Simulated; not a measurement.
Geometry relaxation, with input and output: ZrO2 (part 2 of 2)

The same run, continued: ZrO2 (Pca2₁, 12 atoms in the cell); DFT, PBE, plane-wave PAW, default files, scalar-relativistic, frozen cores, no spin polarisation; cutoff 420 eV, 6×6×6 k-mesh, Fermi–Dirac smearing of 0.02 eV. Its volume is 0.94 times that of the source entry. It belongs to a series of runs on one base structure; here: volume scaled by 0.94, ions relaxed.

Geometry of the input (Å; fractional positions):
```
5.1526  0.0000  0.0000
0.0000  4.9645  0.0000
0.0000  0.0000  4.9734
Zr 0.9690  0.7329  0.7535
Zr 0.0310  0.2671  0.2535
Zr 0.4690  0.2671  0.7535
Zr 0.5310  0.7329  0.2535
O  0.6315  0.9287  0.8894
O  0.3685  0.0713  0.3894
O  0.1315  0.0713  0.8894
O  0.8685  0.9287  0.3894
O  0.7672  0.4610  0.0011
O  0.2328  0.5390  0.5011
O  0.2672  0.5390  0.0011
O  0.7328  0.4610  0.5011
```

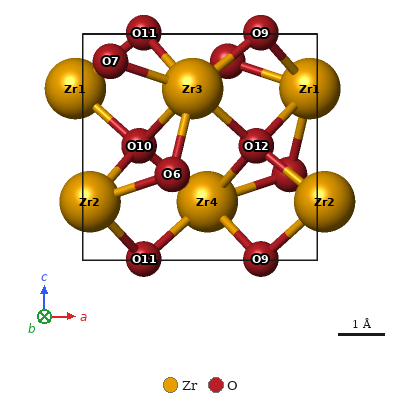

*The geometry at step 3 of the log (ball-and-stick view of the cell of the calculation, along the b axis; atoms are numbered from 1 in the order of the input).*

**Log, continued**
```
SCF iter   1: F=—  HF=-21295.143608 eV  |F-HF|=—  |Δ(HF+E_count)|=         —  Δρ=2.47e-3  dr2=4.63e-3  ethr=7.03e-5  ⟨swp⟩=3.9  Hψ=8510  notcnv=0  defer=313
preconditioner: auto → Resta (q_TF=auto, 2.603 Å⁻¹)  ε∞=4.3  [insulator: Δε(μ)=4.036 eV  Ē_g=17.047 eV  σ=0.020 eV  W_gap=1.00  n_scr=32 (ndim 8)  ℏωp=30.9 eV  f_vac=0.000  D(μ)=0.00/eV (n_scr^D=0)  ε∞_Penn≈4.3]
SCF iter   2: F=—  HF=-21295.143129 eV  |F-HF|=—  |Δ(HF+E_count)|=   4.80e-4  Δρ=1.38e-3  dr2=1.55e-3  ethr=4.82e-6  ⟨swp⟩=1.0  Hψ=4416  notcnv=0  defer=313
SCF iter   3: F=—  HF=-21295.142996 eV  |F-HF|=—  |Δ(HF+E_count)|=   1.33e-4  Δρ=4.46e-4  dr2=1.89e-4  ethr=1.61e-6  ⟨swp⟩=2.0  Hψ=5305  notcnv=0  defer=313
SCF iter   4: F=—  HF=-21295.142962 eV  |F-HF|=—  |Δ(HF+E_count)|=   3.36e-5  Δρ=1.23e-4  dr2=1.06e-5  ethr=3.29e-8  ⟨swp⟩=8.1  Hψ=27724  notcnv=0
SCF iter   5: F=-21295.142966 eV  HF=-21295.142966 eV  |F-HF|=1.05e-7  |Δ(HF+E_count)|=   3.66e-6  Δρ=2.85e-5  dr2=7.66e-7  ethr=1.11e-8  ⟨swp⟩=9.0  Hψ=25981  notcnv=0
SCF 5 converged in 5 iterations: F = -21295.142966 eV  dr2 = 7.66e-7
  greatest PAW one-centre occupation: 0.995 electrons in one spin orbital (limit 2), on the Zr atom at site 2 (counted from 0), in its partial waves of l = 0
relax step   5: F+E_penalty+E_count = -21295.14296565 eV  Δ(F+E_penalty+E_count) = -6.219e-3 eV  max|allowed force component| = 2.001e-2 eV/Å  Δτ_max = 0.0232 Å  (5 SCF iters, dr2 threshold 3.16e-5 eV, accepted)
iter 1 solved again at ethr=8.04e-10 eV; its pass at ethr=3.10e-3 eV (dr2=7.72e-7 eV) is discarded
SCF iter   1: F=—  HF=-21295.142872 eV  |F-HF|=—  |Δ(HF+E_count)|=         —  Δρ=2.87e-5  dr2=7.71e-7  ethr=8.04e-10  ⟨swp⟩=1.0  Hψ=9344  notcnv=0  defer=313
preconditioner: auto → Resta (q_TF=auto, 2.603 Å⁻¹)  ε∞=4.3  [insulator: Δε(μ)=4.038 eV  Ē_g=17.048 eV  σ=0.020 eV  W_gap=1.00  n_scr=32 (ndim 8)  ℏωp=30.9 eV  f_vac=0.000  D(μ)=0.00/eV (n_scr^D=0)  ε∞_Penn≈4.3]
SCF iter   2: F=—  HF=-21295.142966 eV  |F-HF|=—  |Δ(HF+E_count)|=   9.36e-5  Δρ=1.30e-5  dr2=1.99e-7  ethr=8.04e-10  ⟨swp⟩=2.0  Hψ=5575  notcnv=0  defer=313
SCF iter   3: F=-21295.142966 eV  HF=-21295.142966 eV  |F-HF|=5.16e-8  |Δ(HF+E_count)|=   7.72e-8  Δρ=7.50e-6  dr2=7.24e-8  ethr=1.04e-10  ⟨swp⟩=7.5  Hψ=21492  notcnv=0
SCF 6 converged in 3 iterations: F = -21295.142966 eV  dr2 = 7.24e-8
relax step   6: F+E_penalty+E_count = -21295.14296596 eV  Δ(F+E_penalty+E_count) = -3.026e-7 eV  max|allowed force component| = 1.992e-2 eV/Å  Δτ_max = 0.0000 Å  (3 SCF iters, accepted)
NSCF: frozen V_eff on 64 k-points
the band table was solved once a step of the walk had ended and its energy, with any forces and stress, was formed, with the checks that follow a solve (17154 applications of the Hamiltonian). They found nothing against the state; the energy, forces and stress were not computed again (output.eigenvalues in the input reference)
SCF converged after 3 iterations
Free energy (F): -21295.142966 eV
Harris-Foulkes:  -21295.142966 eV  (|F-HF|=5.16e-8)
Internal energy: -21295.142966 eV  (E = F + TS)
E sigma→0 (E₀):  -21295.142966 eV
Fermi energy:    14.218507 eV
--- Per-component energies (eV) ---
  E_band       = -200.019074
  E_kinetic    = 2772.586088
  E_local      = -4491.890420  (includes V_loc(G=0)·N_el)
  E_nonlocal   = 686.851781
  E_hartree    = 1486.792901
  E_xc         = -1253.015505
  E_vxc        = -1538.310800  (∫ρ·V_xc dr)
  E_paw        = -13078.054292  (= ΣΔE_a)
  E_vpaw       = -602.864936  (= ΣTr[D̂ρ^β])
  E_aug_tail   = 0.020077  (compensation charges beyond the density's cutoff)
  E_ewald      = -7418.433596
  E_smearing   = -0.000000  (= −TS)
  E_closure    = 0.000000  (closes the sum)
  Σ components = -21295.142966   (vs F -21295.142966, Δ=0.00e0)
--- Forces (eV/Å), atoms counted from 1 ---
  atom   1  Zr    -0.01992057     0.00186840    -0.00221348
  atom   2  Zr     0.01992057    -0.00186840    -0.00221348
  atom   3  Zr    -0.01992057    -0.00186840    -0.00221348
  atom   4  Zr     0.01992057     0.00186840    -0.00221348
  atom   5  O      0.00481860    -0.01149572     0.00321032
  atom   6  O     -0.00481860     0.01149572     0.00321032
  atom   7  O      0.00481860     0.01149572     0.00321032
  atom   8  O     -0.00481860    -0.01149572     0.00321032
  atom   9  O     -0.00024838     0.00268513    -0.00098297
  atom  10  O      0.00024838    -0.00268513    -0.00098297
  atom  11  O     -0.00024838    -0.00268513    -0.00098297
  atom  12  O      0.00024838     0.00268513    -0.00098297
  max |Σ_I F_I| component: 5.55e-5 eV/Å
--- Stress (GPa, compression-positive) ---
       21.851675      -0.000000      -0.000000
       -0.000000      20.088508       0.000000
       -0.000000       0.000000      18.610080
  P = ⅓ Tr σ = 20.1834 GPa (201.834 kbar)
--- PAW observables at the nuclei: V_zz in 10²¹ V/m², potentials from the cell's mean, atoms counted from 1 ---
  atom   1  Zr V_zz =    +7.132015   η = 0.2292   by run symmetry: allowed   C_q = -30.3514 MHz
            electrostatic potential = -5927.717219 V   contact ρ = none
  atom   2  Zr V_zz =    +7.132015   η = 0.2292   by run symmetry: allowed   C_q = -30.3514 MHz
            electrostatic potential = -5927.717219 V   contact ρ = none
  atom   3  Zr V_zz =    +7.132015   η = 0.2292   by run symmetry: allowed   C_q = -30.3514 MHz
            electrostatic potential = -5927.717219 V   contact ρ = none
  atom   4  Zr V_zz =    +7.132015   η = 0.2292   by run symmetry: allowed   C_q = -30.3514 MHz
            electrostatic potential = -5927.717219 V   contact ρ = none
  atom   5  O  V_zz =    -2.722956   η = 0.9419   by run symmetry: allowed   C_q = +1.6842 MHz
            electrostatic potential = -629.795967 V   contact ρ = none
  atom   6  O  V_zz =    -2.722956   η = 0.9419   by run symmetry: allowed   C_q = +1.6842 MHz
            electrostatic potential = -629.795967 V   contact ρ = none
  atom   7  O  V_zz =    -2.722956   η = 0.9419   by run symmetry: allowed   C_q = +1.6842 MHz
            electrostatic potential = -629.795967 V   contact ρ = none
  atom   8  O  V_zz =    -2.722956   η = 0.9419   by run symmetry: allowed   C_q = +1.6842 MHz
            electrostatic potential = -629.795967 V   contact ρ = none
  atom   9  O  V_zz =    +2.326622   η = 0.4206   by run symmetry: allowed   C_q = -1.4391 MHz
            electrostatic potential = -629.379379 V   contact ρ = none
  atom  10  O  V_zz =    +2.326622   η = 0.4206   by run symmetry: allowed   C_q = -1.4391 MHz
            electrostatic potential = -629.379379 V   contact ρ = none
  atom  11  O  V_zz =    +2.326622   η = 0.4206   by run symmetry: allowed   C_q = -1.4391 MHz
            electrostatic potential = -629.379379 V   contact ρ = none
  atom  12  O  V_zz =    +2.326622   η = 0.4206   by run symmetry: allowed   C_q = -1.4391 MHz
            electrostatic potential = -629.379379 V   contact ρ = none
--- Band table (eV; the first three rows and the last of 64) ---
  k-point 0: bands = ["-35.0796", "-34.9935", "-34.9924", "-34.9884", "-13.8901", "-13.8894", "-13.8603", "-13.3371", "-13.2265", "-13.2217", "-13.2117", "-13.1647", "-13.1378", "-12.9863", "-12.9612", "-12.9323", "-5.7341", "-4.6453", "-4.4338", "-4.2610", "-3.5892", "-3.5093", "-3.2556", "-3.0609", "6.8028", "7.0487", "7.0552", "7.5322", "7.7470", "7.7686", "9.0632", "9.1443", "9.3179", "9.4051", "9.8299", "9.8362", "9.8388", "10.2708", "10.4925", "10.5380", "10.5552", "11.0186", "11.2693", "11.2768", "11.5232", "12.0193", "12.1351", "12.1455", "16.8717", "16.9962", "17.0242", "17.5417", "17.6713", "17.9151", "17.9963", "18.4160", "18.4347", "18.7175", "19.3166", "19.3848"]
  k-point 1: bands = ["-35.0735", "-34.9945", "-34.9934", "-34.9924", "-13.8588", "-13.8536", "-13.8171", "-13.3831", "-13.2665", "-13.2303", "-13.2083", "-13.1619", "-13.1151", "-12.9997", "-12.9923", "-12.9744", "-5.5928", "-4.6166", "-4.4311", "-4.2406", "-3.5904", "-3.5688", "-3.2795", "-3.1220", "6.9211", "6.9730", "7.2454", "7.6071", "7.8251", "7.9895", "8.9484", "9.0838", "9.1298", "9.3172", "9.6762", "9.8221", "9.8668", "10.1572", "10.3096", "10.6748", "10.6960", "11.0547", "11.2271", "11.2767", "11.3159", "11.9773", "12.0640", "12.0866", "16.7378", "17.0150", "17.1204", "17.5814", "17.6156", "17.9802", "17.9994", "18.2072", "18.6369", "18.8850", "19.2757", "19.3685"]
  k-point 2: bands = ["-35.0569", "-35.0113", "-34.9931", "-34.9925", "-13.7724", "-13.7556", "-13.7053", "-13.5043", "-13.3627", "-13.2219", "-13.2128", "-13.1998", "-13.0943", "-13.0723", "-13.0343", "-13.0079", "-5.2183", "-4.5471", "-4.4369", "-4.3400", "-3.6607", "-3.5123", "-3.3445", "-3.2887", "6.9730", "7.1846", "7.7420", "7.7691", "8.0684", "8.4142", "8.5469", "8.6782", "8.9005", "9.3339", "9.5088", "9.6681", "9.8123", "9.9531", "10.3687", "10.3829", "10.3832", "10.8610", "11.1501", "11.3782", "11.6333", "11.9320", "11.9437", "11.9834", "16.5423", "17.0198", "17.0626", "17.3636", "17.8522", "18.0202", "18.0294", "18.1381", "18.9641", "19.0785", "19.2563", "19.2869"]
  k-point 63: bands = ["-35.0132", "-35.0132", "-35.0132", "-35.0132", "-13.8687", "-13.8687", "-13.8687", "-13.8687", "-13.0799", "-13.0799", "-13.0799", "-13.0799", "-13.0269", "-13.0269", "-13.0269", "-13.0269", "-4.7607", "-4.7607", "-4.7607", "-4.7607", "-3.3084", "-3.3084", "-3.3084", "-3.3084", "7.8607", "7.8607", "7.8607", "7.8607", "8.2731", "8.2731", "8.2731", "8.2731", "9.2806", "9.2806", "9.2806", "9.2806", "10.2157", "10.2157", "10.2157", "10.2157", "10.8144", "10.8144", "10.8144", "10.8144", "11.4440", "11.4440", "11.4440", "11.4440", "16.6910", "16.6910", "16.6910", "16.6910", "17.6608", "17.6608", "17.6608", "17.6608", "18.8800", "18.8800", "18.8800", "18.8800"]
--- Relaxed structure (6 steps of the walk, 6 accepted, 0 SCFs on fresh bases) ---
  F+E_penalty+E_count = -21295.14296596 eV   max|allowed force component| = 1.992e-2 eV/Å
  atoms:
    - { symbol: Zr, position: [0.9679845627590903, 0.7306596979560674, 0.7612424670342427] }
    - { symbol: Zr, position: [0.032015437240909446, 0.2693403020439325, 0.2612424670342428] }
    - { symbol: Zr, position: [0.46798456275909056, 0.2693403020439325, 0.7612424670342427] }
    - { symbol: Zr, position: [0.5320154372409094, 0.7306596979560674, 0.2612424670342428] }
    - { symbol: O, position: [0.6176708270739958, 0.9132055593042375, 0.8724990359508609] }
    - { symbol: O, position: [0.3823291729260041, 0.08679444069576239, 0.37249903595086087] }
    - { symbol: O, position: [0.1176708270739958, 0.08679444069576239, 0.8724990359508609] }
    - { symbol: O, position: [0.8823291729260042, 0.9132055593042375, 0.37249903595086087] }
    - { symbol: O, position: [0.7574798730804839, 0.4528287601878257, 0.010258497014896234] }
    - { symbol: O, position: [0.24252012691951608, 0.5471712398121742, 0.5102584970148962] }
    - { symbol: O, position: [0.25747987308048387, 0.5471712398121742, 0.010258497014896234] }
    - { symbol: O, position: [0.742520126919516, 0.4528287601878257, 0.5102584970148962] }
--- Löwdin populations: 12 sites ---
  site symbol       q [e]
     0     Zr     10.5991
     1     Zr     10.5991
     2     Zr     10.5991
     3     Zr     10.5991
     4      O      6.6595
     5      O      6.6595
     6      O      6.6595
     7      O      6.6595
     8      O      6.6419
     9      O      6.6419
    10      O      6.6419
    11      O      6.6419
  spilling = 0.004147 (of n_electrons = 96.000000)
```

**File rho_z.tsv**
```
# z_ang	rho[e/angstrom^3]
# format = dft-planar-average/11
# lattice	5.152622932	0.000000000	0.000000000
# lattice	0.000000000	4.964542399	0.000000000
# lattice	0.000000000	0.000000000	4.973358674
# sites	12
# site	40	4.987659456	3.627391050	3.785931826
# site	40	0.164963476	1.337151349	1.299252489
# site	40	2.411347990	1.337151349	3.785931826
# site	40	2.741274942	3.627391050	1.299252489
# site	8	3.182624868	4.533647718	4.339250649
# site	8	1.969998064	0.430894681	1.852571312
# site	8	0.606313402	0.430894681	4.339250649
# site	8	4.546309530	4.533647718	1.852571312
# site	8	3.903008164	2.248087579	0.051019185
# site	8	1.249614767	2.716454820	2.537698522
# site	8	1.326696699	2.716454820	0.051019185
# site	8	3.825926233	2.248087579	2.537698522
0.000000	7.479866e-1
0.138149	6.869146e-1
0.276298	5.956037e-1
0.414447	4.978647e-1
0.552595	4.420916e-1
0.690744	4.615883e-1
0.828893	5.415533e-1
0.967042	6.389581e-1
1.105191	7.238962e-1
1.243340	8.000873e-1
1.381489	8.907860e-1
1.519637	9.897851e-1
1.657786	1.051568e0
1.795935	1.041202e0
1.934084	9.710863e-1
2.072233	8.880227e-1
2.210382	8.267822e-1
2.348530	7.869310e-1
2.486679	7.479866e-1
2.624828	6.869146e-1
2.762977	5.956037e-1
2.901126	4.978647e-1
3.039275	4.420916e-1
3.177424	4.615883e-1
3.315572	5.415533e-1
3.453721	6.389581e-1
3.591870	7.238962e-1
3.730019	8.000873e-1
3.868168	8.907860e-1
4.006317	9.897851e-1
4.144466	1.051568e0
4.282614	1.041202e0
4.420763	9.710863e-1
4.558912	8.880227e-1
4.697061	8.267822e-1
4.835210	7.869310e-1
```

**Trajectory as extended XYZ (Å, eV, eV/Å), 6 frames, from step=1 to step=6**
```
12
Lattice="5.1526 0.0000 0.0000 0.0000 4.9645 0.0000 0.0000 0.0000 4.9734" Properties=species:S:1:pos:R:3:forces:R:3 step=1 energy=-21295.07209
Zr    4.9928    3.6387    3.7476    0.1179  -0.1879   0.0668
Zr    0.1598    1.3258    1.2609   -0.1179   0.1879   0.0668
Zr    2.4165    1.3258    3.7476    0.1179   0.1879   0.0668
Zr    2.7361    3.6387    1.2609   -0.1179  -0.1879   0.0668
O     3.2538    4.6106    4.4233   -0.0329  -0.1486  -0.0245
O     1.8988    0.3539    1.9367    0.0329   0.1486  -0.0245
O     0.6775    0.3539    4.4233   -0.0329   0.1486  -0.0245
O     4.4751    4.6106    1.9367    0.0329  -0.1486  -0.0245
O     3.9529    2.2885    0.0053   -0.1359  -0.1680  -0.0423
O     1.1997    2.6761    2.4919    0.1359   0.1680  -0.0423
O     1.3766    2.6761    0.0053   -0.1359   0.1680  -0.0423
O     3.7760    2.2885    2.4919    0.1359  -0.1680  -0.0423
12
Lattice="5.1526 0.0000 0.0000 0.0000 4.9645 0.0000 0.0000 0.0000 4.9734" Properties=species:S:1:pos:R:3:forces:R:3 step=2 energy=-21295.09633
Zr    4.9915    3.6333    3.7533    0.0639   0.0034   0.0833
Zr    0.1612    1.3312    1.2666   -0.0639  -0.0034   0.0833
Zr    2.4151    1.3312    3.7533    0.0639  -0.0034   0.0833
Zr    2.7375    3.6333    1.2666   -0.0639   0.0034   0.0833
O     3.2373    4.5943    4.4150   -0.0018  -0.0803  -0.0839
O     1.9153    0.3703    1.9283    0.0018   0.0803  -0.0839
O     0.6610    0.3703    4.4150   -0.0018   0.0803  -0.0839
O     4.4916    4.5943    1.9283    0.0018  -0.0803  -0.0839
O     3.9453    2.2758    0.0079   -0.1389  -0.0868   0.0006
O     1.2074    2.6888    2.4946    0.1389   0.0868   0.0006
O     1.3690    2.6888    0.0079   -0.1389   0.0868   0.0006
O     3.7837    2.2758    2.4946    0.1389  -0.0868   0.0006
12
Lattice="5.1526 0.0000 0.0000 0.0000 4.9645 0.0000 0.0000 0.0000 4.9734" Properties=species:S:1:pos:R:3:forces:R:3 step=3 energy=-21295.12488
Zr    4.9914    3.6310    3.7738   -0.0414  -0.0228   0.0812
Zr    0.1612    1.3335    1.2871    0.0414   0.0228   0.0812
Zr    2.4151    1.3335    3.7738   -0.0414   0.0228   0.0812
Zr    2.7375    3.6310    1.2871    0.0414  -0.0228   0.0812
O     3.1860    4.5349    4.3739    0.0565   0.2012  -0.1756
O     1.9667    0.4296    1.8872   -0.0565  -0.2012  -0.1756
O     0.6096    0.4296    4.3739    0.0565  -0.2012  -0.1756
O     4.5430    4.5349    1.8872   -0.0565   0.2012  -0.1756
O     3.9152    2.2501    0.0285   -0.0400   0.0220   0.0945
O     1.2375    2.7144    2.5151    0.0400  -0.0220   0.0945
O     1.3389    2.7144    0.0285   -0.0400  -0.0220   0.0945
O     3.8138    2.2501    2.5151    0.0400   0.0220   0.0945
12
Lattice="5.1526 0.0000 0.0000 0.0000 4.9645 0.0000 0.0000 0.0000 4.9734" Properties=species:S:1:pos:R:3:forces:R:3 step=4 energy=-21295.13675
Zr    4.9877    3.6242    3.7767   -0.0680   0.1891   0.0606
Zr    0.1649    1.3403    1.2901    0.0680  -0.1891   0.0606
Zr    2.4114    1.3403    3.7767   -0.0680  -0.1891   0.0606
Zr    2.7412    3.6242    1.2901    0.0680   0.1891   0.0606
O     3.1862    4.5416    4.3607    0.0602   0.0135  -0.0859
O     1.9664    0.4229    1.8740   -0.0602  -0.0135  -0.0859
O     0.6099    0.4229    4.3607    0.0602  -0.0135  -0.0859
O     4.5427    4.5416    1.8740   -0.0602   0.0135  -0.0859
O     3.9064    2.2459    0.0388   -0.0105   0.0605   0.0254
O     1.2462    2.7186    2.5254    0.0105  -0.0605   0.0254
O     1.3301    2.7186    0.0388   -0.0105  -0.0605   0.0254
O     3.8226    2.2459    2.5254    0.0105   0.0605   0.0254
12
Lattice="5.1526 0.0000 0.0000 0.0000 4.9645 0.0000 0.0000 0.0000 4.9734" Properties=species:S:1:pos:R:3:forces:R:3 step=5 energy=-21295.14297
Zr    4.9877    3.6274    3.7859   -0.0200   0.0021  -0.0023
Zr    0.1650    1.3372    1.2993    0.0200  -0.0021  -0.0023
Zr    2.4113    1.3372    3.7859   -0.0200  -0.0021  -0.0023
Zr    2.7413    3.6274    1.2993    0.0200   0.0021  -0.0023
O     3.1826    4.5336    4.3393    0.0048  -0.0115   0.0032
O     1.9700    0.4309    1.8526   -0.0048   0.0115   0.0032
O     0.6063    0.4309    4.3393    0.0048   0.0115   0.0032
O     4.5463    4.5336    1.8526   -0.0048  -0.0115   0.0032
O     3.9030    2.2481    0.0510   -0.0003   0.0027  -0.0009
O     1.2496    2.7165    2.5377    0.0003  -0.0027  -0.0009
O     1.3267    2.7165    0.0510   -0.0003  -0.0027  -0.0009
O     3.8259    2.2481    2.5377    0.0003   0.0027  -0.0009
12
Lattice="5.1526 0.0000 0.0000 0.0000 4.9645 0.0000 0.0000 0.0000 4.9734" Properties=species:S:1:pos:R:3:forces:R:3 step=6 energy=-21295.14297
Zr    4.9877    3.6274    3.7859   -0.0199   0.0019  -0.0022
Zr    0.1650    1.3372    1.2993    0.0199  -0.0019  -0.0022
Zr    2.4113    1.3372    3.7859   -0.0199  -0.0019  -0.0022
Zr    2.7413    3.6274    1.2993    0.0199   0.0019  -0.0022
O     3.1826    4.5336    4.3393    0.0048  -0.0115   0.0032
O     1.9700    0.4309    1.8526   -0.0048   0.0115   0.0032
O     0.6063    0.4309    4.3393    0.0048   0.0115   0.0032
O     4.5463    4.5336    1.8526   -0.0048  -0.0115   0.0032
O     3.9030    2.2481    0.0510   -0.0002   0.0027  -0.0010
O     1.2496    2.7165    2.5377    0.0002  -0.0027  -0.0010
O     1.3267    2.7165    0.0510   -0.0002  -0.0027  -0.0010
O     3.8259    2.2481    2.5377    0.0002   0.0027  -0.0010
```

**Results in brief**

```csv
quantity,value
outcome,converged
space group (tolerance 0.01 Å),Pca2₁ (29)
electrons treated,96
free energy,−21295.1430 eV
Fermi energy,14.219 eV
gap on the k-point mesh,4.04 eV
pressure,20.18 GPa
final volume,127.22 Å³
field gradient V_zz (10²¹ V/m²),"Zr 7.13, Zr 7.13, Zr 7.13, Zr 7.13, O −2.72, O −2.72, O −2.72, O −2.72 (the first 8 of 12 sites)"
"largest force (length of the vector) at the end, held atoms and coordinates included",0.020 eV/Å
final cell,"a = 5.153 Å, b = 4.965 Å, c = 4.973 Å, α = 90.00°, β = 90.00°, γ = 90.00°"
hardware,"4 threads of Intel Xeon @ 2.90GHz (Ice Lake), 64 GiB of memory available, shared host"
wall time,45 s (CPU time 2.8 min)
peak memory,0.87 GiB
```

Warnings of the run: the field gradients leave out spin–orbit coupling; the SCF threshold is looser than advised for the printed stress. The cell is under a pressure of 20 GPa at this level, so it is not at its volume of zero pressure.
